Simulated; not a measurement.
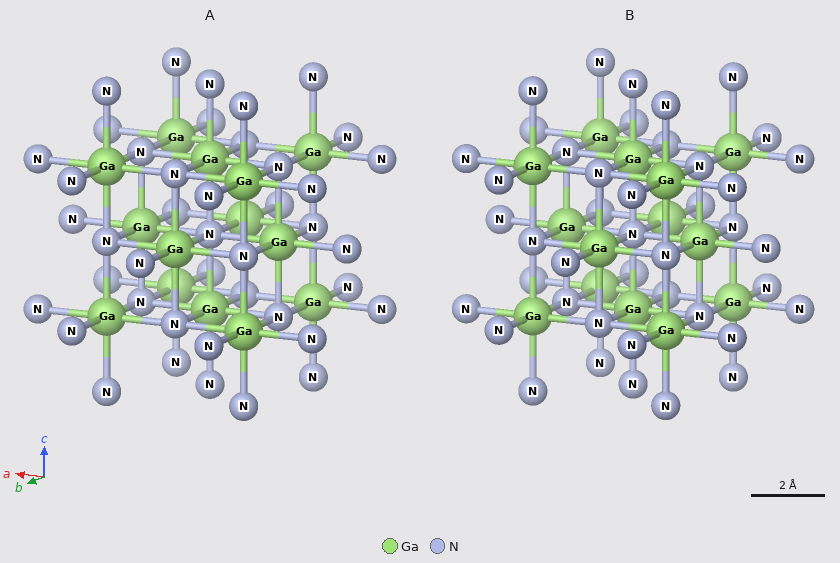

Two geometries of a crystal of GaN (a generated structure, set up in Fm-3m): one is the relaxed structure, the other was perturbed away from it. A ball-and-stick model of the conventional cell (4 times the calculation's cell), seen from a free direction. Lengths and directions refer to the drawn axes.

Method: DFT, PBE, PAW with the program's default frozen-core files, scalar-relativistic. (plane-wave cutoff 420 eV; k-point mesh 13 × 13 × 13; occupations fermi dirac; smearing width 0.05 eV; no spin polarisation)

### Which is the distorted one, and what does the distortion cost?

Structure B is the perturbed one. The cell is strained by 0.0 % along c and −3.0 % across it (volume −5.9 %), the atoms keeping their fractional coordinates. No relaxation follows. Energy change: +29.1 meV per atom. The pressure goes from 0.0 to 15.1 GPa. The principal stresses (compression positive) are 10.3 GPa along c and 17.5 GPa across it. All forces vanish by symmetry. Some distances before and after: Ga–N 2.134 → 2.070 to 2.134 Å. The space group (tolerance 0.01 Å) goes from Fm-3m (No. 225) to I4/mmm (No. 139).

Timing: of two timed runs behind this (inputs of 2 atoms), the shorter took 4 s of wall time and the longer 14 s, on one thread of Arm Neoverse V1. Launch command: `dft run input.yaml --threads 1 --pin off --max-ram 2048MiB --backend cpu --events-out ev --progress --plain --runs-dir out`. The hosts were shared, so the times are rough. The program was a development build.
